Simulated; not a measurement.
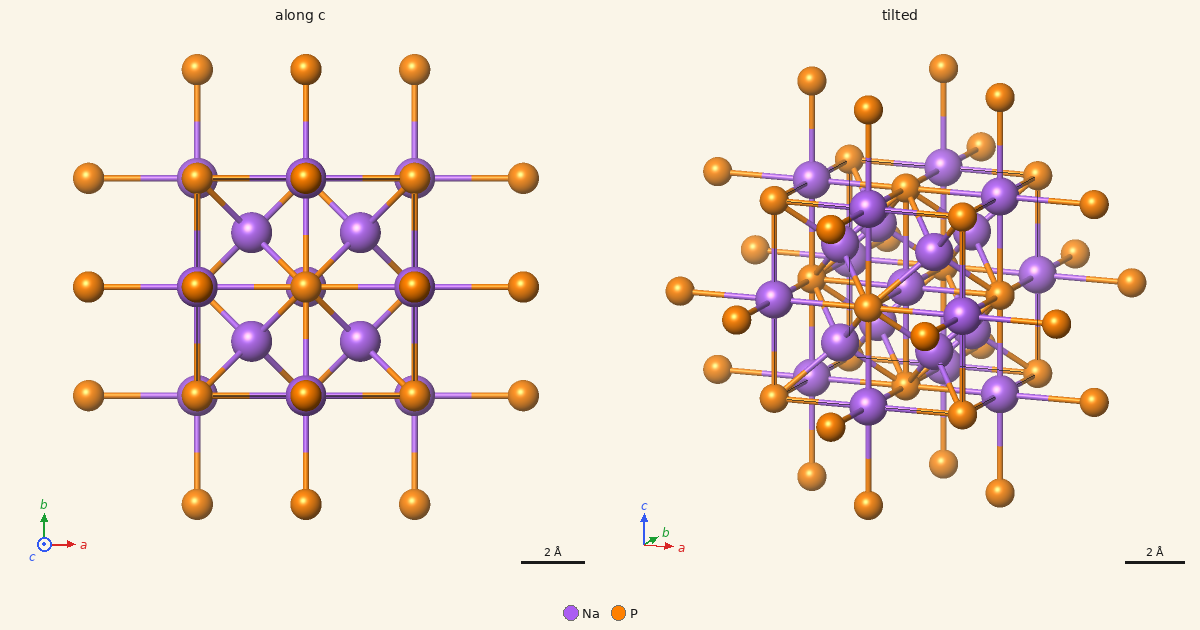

A ball-and-stick rendering, viewed along the c axis and slightly off an axis. Thin lines show the conventional unit cell, with boundary atoms drawn in all their periodic places. A few atoms beyond the faces are included.

Na3P, space group Fm-3m (No. 225), a = 6.92 Å, b = 6.92 Å, c = 6.92 Å, α = 90.00°, β = 90.00°, γ = 90.00°.

Computational set-up: unnamed code, G0W0 on PBE, plane waves, PAW, an energy cutoff of 420 eV, k-points about 0.39 Å⁻¹ apart, no spin polarisation.

What is the band gap, if any?

Answer. A semiconductor with a GW gap of 1.30 eV on the k-mesh; by the Kohn–Sham levels that the GW step starts from, with a gap of 0.68 eV, direct.

Its origin is a structure type filled with these elements by a generator (whether the compound takes this form wasn't checked). Earlier steps of the study may have refined or changed the cell and positions. The program was used for an electronic-structure calculation on it.

The run behind this (4 atoms in its input) took 13 min on 2 threads of Arm Neoverse N1, with a peak memory of 1.3 GiB. The command was `dft run input.yaml --threads 2 --pin off --max-ram 2211MiB --backend cpu --events-out ev --progress --plain --runs-dir out`. The host was shared, and the program was a development build.
